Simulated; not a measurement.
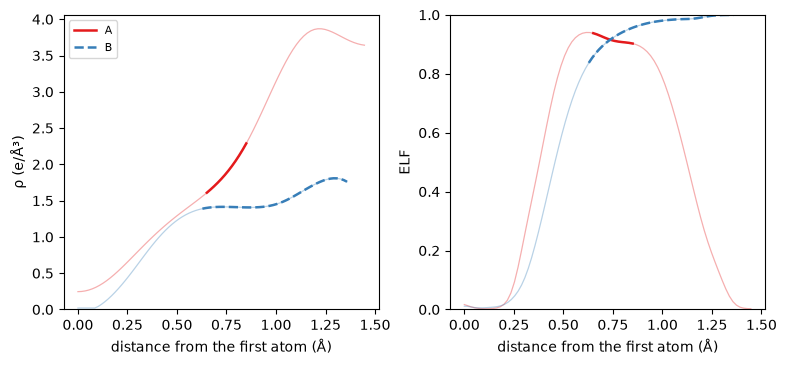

Figure. B9H2SN9 (slab). Valence charge density (pseudo) and electron localisation function along straight lines between neighbouring atoms. Thin, pale parts lie inside the atomic spheres.

The calculation used DFT LDA, scalar-relativistic, plane waves, PAW.

Core electrons are frozen (PAW), and the valence fields are smoothed inside the atomic spheres.

**Which curve belongs to which contact (B–N and S–H)? The first atom named is at distance zero.**

Curve A: B–N (1.45 Å): ρ is about 1.8 e/Å³ halfway; the ELF peaks at about 0.95 between the atoms; a shared but strongly polarised pair. Curve B: S–H (1.36 Å): the density is about 1.4 e/Å³ at the midpoint; the ELF climbs to about 1 towards the hydrogen, as it does in any bond to H: a covalent bond by its length.

Run time: the LDA relaxation behind this (21 atoms in its input) took 4.2 min on one thread of Arm Neoverse V2, with a peak memory of 0.64 GiB. The host was shared, and the program was a development build.
